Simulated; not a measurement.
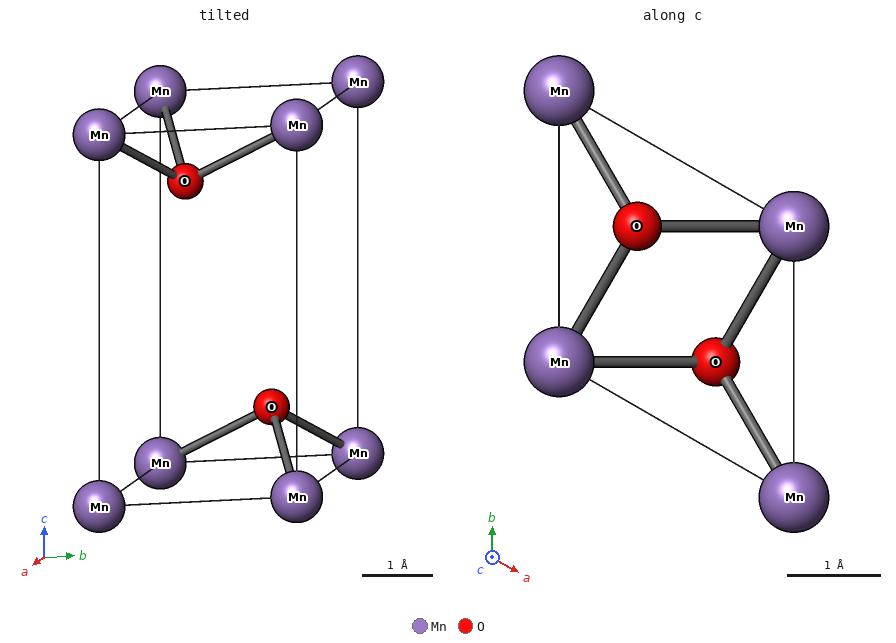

Ball-and-stick representation of a periodic structure, projected slightly off an axis and along the c axis. The conventional unit cell is outlined; an atom on or near a face, edge or corner is repeated at each equivalent position.

MnO₂, space group P-3m1 (No. 164), a = 2.92 Å, b = 2.92 Å, c = 5.51 Å, α = 90.00°, β = 90.00°, γ = 120.00°.

Electronic-structure method: DFT HSE06, scalar-relativistic, plane waves, PAW. Parameters: a cutoff energy of 420 eV, a 6×6×4 sampling of the Brillouin zone, Gaussian smearing of 0.05 eV, collinear spins. The state is ferromagnetic, in a cell of 3 atoms.

Predict the gap.

Answer. An insulator at this level, with a gap of 3.35 eV on the k-mesh (the true edges may lie between mesh points, so the gap can be somewhat smaller).

How far is the cell from zero pressure?

Answer. The computed pressure is -10.6 GPa (stretched: it would shrink). The stress isn't hydrostatic: its largest component is 12.6 GPa in size.

Provenance: a structure type filled with these elements by a generator (whether the compound takes this form wasn't checked). Earlier steps of the study, as a rule a relaxation of our own, may have changed the cell and positions, so they can lie some per cent off the listed ones. A calculation with the program used it as input.

At this level of theory the run's own cell isn't at rest (stretched, at -11 GPa and forces up to 0.9 eV/Å), so its distances can differ from those at equilibrium, the more so the softer the solid, and its magnetic state may change on relaxation.

Time and hardware: the HSE06 single point behind this (3 atoms in its input) took 42 s (wall time) on 2 threads of Arm Neoverse V2, with a peak memory of 1.1 GiB. Launch command: `dft run input.yaml --threads 2 --pin off --max-ram 2662MiB --backend cpu --events-out ev --progress --plain --runs-dir out`. The host was shared, so the time is rough. The program was a development build.
